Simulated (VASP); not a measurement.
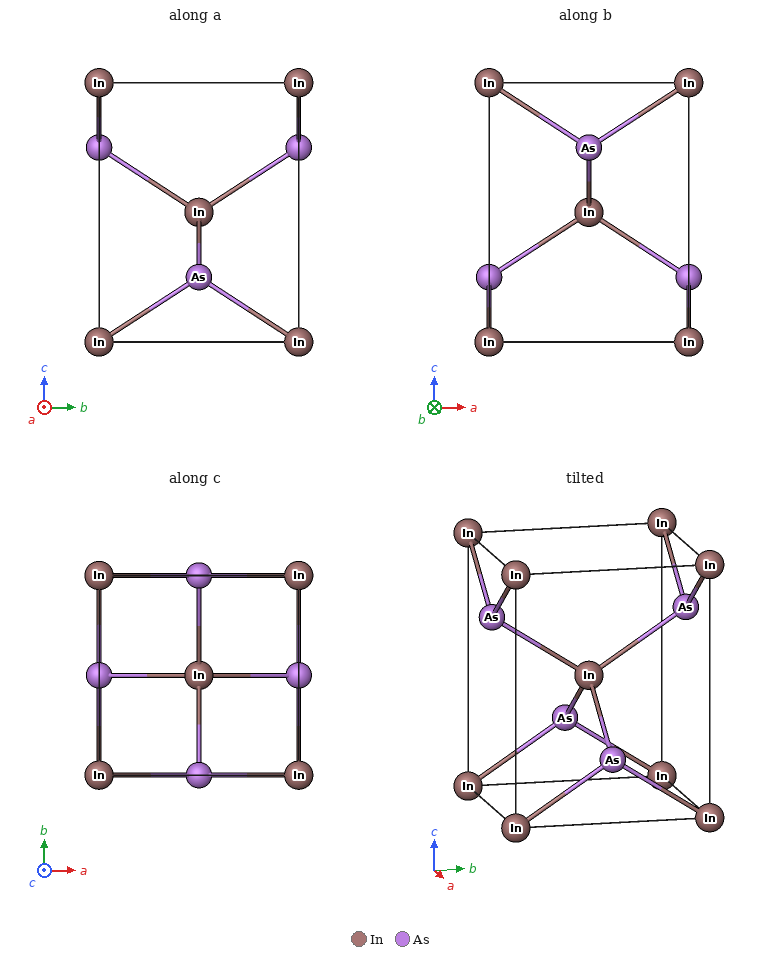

Ball-and-stick representation of a periodic structure, projected along the a axis, along the b axis, along the c axis and slightly off an axis. Atoms at the boundary of the conventional unit cell (the box) are drawn once for each face, edge or corner they touch.

Lattice parameters: a = 4.493 Å, b = 4.493 Å, c = 5.834 Å, α = 90.00°, β = 90.00°, γ = 90.00°.

Give the structure in the form of a table of Wyckoff sites.

Answer. Space group I-4m2 (No. 119).
```tsv
atom	site	x	y	z
In	2a	0.0000	0.0000	0.0000
As	2c	0.5000	0.0000	0.7500
```

The structure comes from a structure type filled with these elements by a generator (whether the compound takes this form wasn't checked). The cell was then strained or its atoms displaced on purpose. It was the input of a calculation with VASP.

Run time: the r2SCAN single point behind this (2 atoms in its input) needed 2.8 min of wall time on one MPI rank of Intel Xeon Platinum 8488C. Launch command: `mpirun -np 1 vasp_std`. The host was shared with other jobs.
